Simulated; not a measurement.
System: BeS, space group P6_3/mmc, 4 atoms in the cell, relaxed with r2SCAN; a = 3.462 Å, c = 6.992 Å (hexagonal axes). Starting point: PBE, norm-conserving set, no spin polarisation, no spin-orbit coupling, 6×6×2 k mesh, 1800 eV cutoff, fixed occupations. Many-body step: G0W0 with empty bands 273, screening cutoff 140 eV and frequency treatment contour deformation.

In PBE the smallest gap over these k points is 4.16 eV, with direct gaps of 4.31 eV at M, 4.62 eV at (0.17, 0.33, 0.00) and 4.65 eV at L.

> What does G0W0 give?

Over the k points that were corrected, the smallest gap goes from 4.16 eV in PBE ((0.17, 0.33, 0.00) to L) to 5.66 eV in G0W0 ((0.17, 0.33, 0.00) to L), a change of +1.50 eV (+36 %). Counted from the valence top, the lowest empty level moves by +1.51 eV at M, +1.56 eV at (0.17, 0.33, 0.00) and +1.50 eV at L; over the 12 points that were corrected the shifts run from +1.38 to +1.82 eV: a spread of 0.44 eV on a mean of 1.57 eV, so one scissor shift describes this level only roughly. Down to 1.9 eV under the top, the filled levels drop by about 0.06 eV more for each eV of depth, so the valence band is stretched by about 6 %.

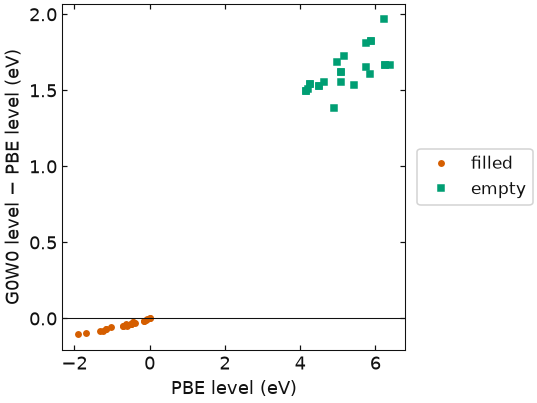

Change of each level from PBE to G0W0 against its PBE energy, both sets counted from their own valence top.

| k point | PBE direct gap (eV) | G0W0 direct gap (eV) |
| --- | --- | --- |
| M | 4.31 | 5.82 |
| (0.17, 0.33, 0.00) | 4.62 | 6.17 |
| L | 4.65 | 6.19 |

The k mesh is coarse (spacing up to 0.45 Å⁻¹), so the values aren't converged. The usual form of BeS is zincblende. Bands, cutoffs and mesh are finite, so these values aren't at the basis limit.

Timing: the run behind this (4 atoms in its input) took 4.7 min on 2 threads of Arm Neoverse V2, with a peak memory of 1.9 GiB. Command: `dft run input.yaml --threads 2 --pin off --max-ram 3686MiB --backend cpu --events-out ev --progress --plain --runs-dir out`. The host was shared, so the time is rough. The program was a development build.
